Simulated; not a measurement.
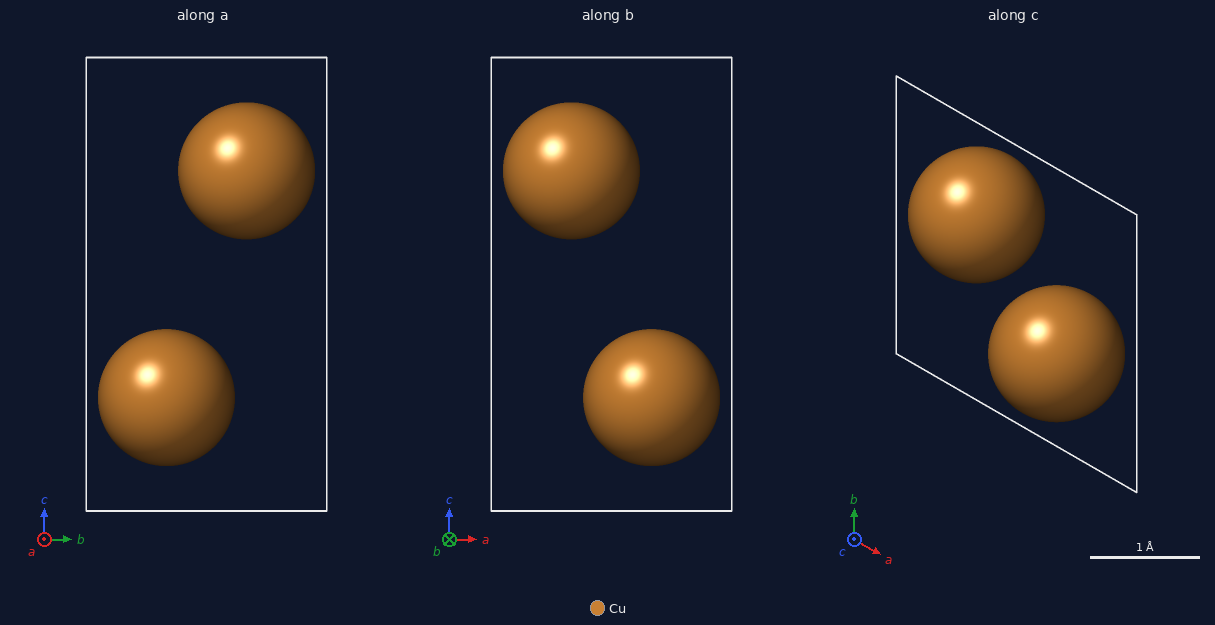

The figure gives a spheres-only picture of the atoms, viewed along the a axis, along the b axis and along the c axis. The frame is the conventional unit cell; atoms at its boundary are shown with their periodic copies.

Lattice parameters: a = 2.568 Å, b = 2.568 Å, c = 4.193 Å, α = 90.00°, β = 90.00°, γ = 120.00°.

Write down what is shown as a table of Wyckoff sites.

Space group P6_3/mmc (No. 194).
```
atom  site       x       y       z
  Cu    2d  0.3333  0.6667  0.7500
```

Origin of the cell: a structure type filled with this element by a generator (whether the element takes this form wasn't checked). The picture shows the end point of a geometry optimisation with DFT PBE, scalar-relativistic, plane waves, PAW.

Cost: the PBE cell relaxation behind this (2 atoms in its input) needed 73 s on one thread of Intel Xeon at 2.5 GHz (Skylake/Cascade Lake), with a peak memory of 0.41 GiB. The host was shared, and the program was a development build.
